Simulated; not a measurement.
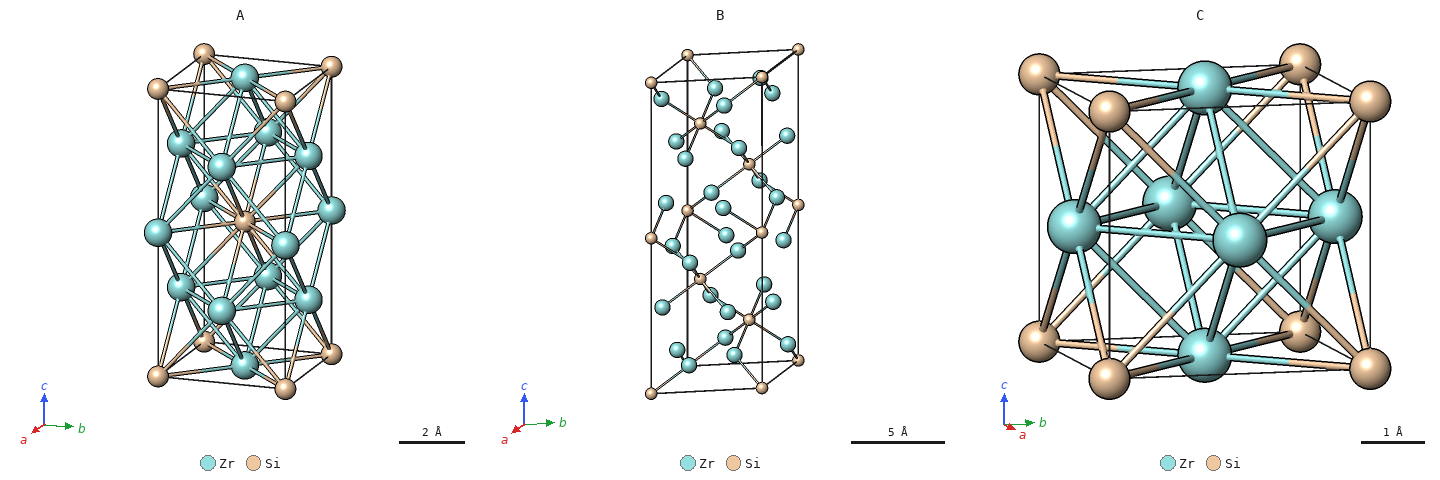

Three structures of Zr3Si, each relaxed to rest (conventional cells in solid outline, small ones repeated, each panel with its own scale). Method: DFT PBE, scalar-relativistic, plane waves, PAW, without spin polarisation.

What are the structures shown?

Answer. A: 8 atoms a cell on a body-centred tetragonal lattice, I4/mmm; B: 24 atoms a cell on a rhombohedral (trigonal R) lattice, R-3c; C: Cu₃Au (L1₂) type, Pm-3m.

Rank them by energy, lowest first.

Answer. C, then A (+49 meV/atom) and B (+309 meV/atom), energies at zero smearing.

Collect the results in a table.

Answer.
| panel | structure | E − E(lowest) (meV/atom) | volume (Å³/atom) | gap (eV) |
| --- | --- | --- | --- | --- |
| C | Pm-3m | 0 | 20.0 | metal |
| A | I4/mmm | 49 | 20.3 | metal |
| B | R-3c | 309 | 23.4 | metal |

Some of these may be structure types tried for this composition rather than known phases, and the most stable form need not be among them. Gaps are taken on the k-mesh or band path of each run.

Timing: 3 timed runs behind this (PBE cell relaxation; inputs of 4 to 8 atoms) took 49 s to 3.1 min of wall time each, on one thread of Intel Xeon Platinum 8259CL (Skylake/Cascade Lake) or Intel Xeon Platinum 8375C (Ice Lake). The hosts were shared, so the times are rough. The program was a development build.
